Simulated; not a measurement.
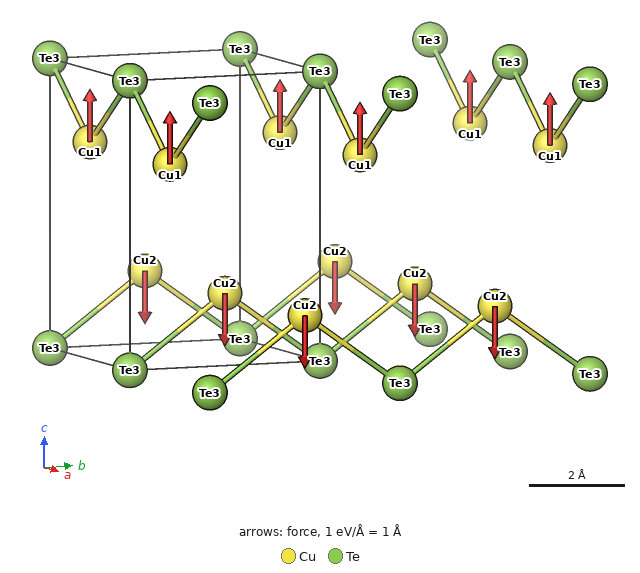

Starting geometry of solid Cu$_{2}$Te (a generated structure, set up in P-4m2) (coarse preliminary run) with the computed forces as red arrows. Style: ball-and-stick. Shown: the cell of the calculation, repeated 2 × 2 × 1 with one cell outlined, slightly off an axis.

Method: DFT PBE, scalar-relativistic, plane waves, PAW. Set-up: plane-wave cutoff 420 eV; k-point mesh 4 × 4 × 4; occupations gaussian; smearing width 0.1 eV; no spin polarisation; cell and atoms relaxed; force threshold 0.04 eV/Å; at most 70 steps.

Is this structure relaxed? If not, where do the atoms go?

It isn't relaxed: the largest force vector, on Cu atoms, is 1.15 eV/Å. The atoms end up moving mostly along the starting forces (cosine between the two patterns 1.00). The energy falls by 365 meV per atom in 4 accepted moves (5 points after the start). The largest force component goes from 1.2 to 0.025 eV/Å. The pressure goes from −4.10 to −0.28 GPa. The SCF was repeated once at an unchanged geometry on a basis and grid sized afresh for the cell, which shifted the energy by 0.7 meV per atom at most. The largest moves relative to the cell, 0.69 Å, are those of Cu1 and Cu2. Cu1 goes along +c. Te stays in place. Cell: a = b 4.374 → 4.706 Å (+7.6 %), c 6.185 → 5.606 Å (−9.4 %). Volume +4.9 %. Near-neighbour distances that change, for instance: Cu1–Te3 2.678 → 2.459 Å. Bond angles that change, for instance: Cu1–Te3–Cu1 109.5° → 146.1°, Te3–Cu2–Te3 109.5° → 146.1°, Cu1–Te3–Cu2 109.5° → 94.9°. The space group stays P-4m2 (No. 115).

The PBE cell relaxation behind this (3 atoms in its input) took 49 s of wall time on one thread of Arm Neoverse V2, with a peak memory of 0.37 GiB. The command was `dft run input.yaml --threads 1 --pin off --max-ram 2048MiB --backend cpu --events-out ev --progress --plain --runs-dir out`. The host was shared with other jobs. The program was a development build.
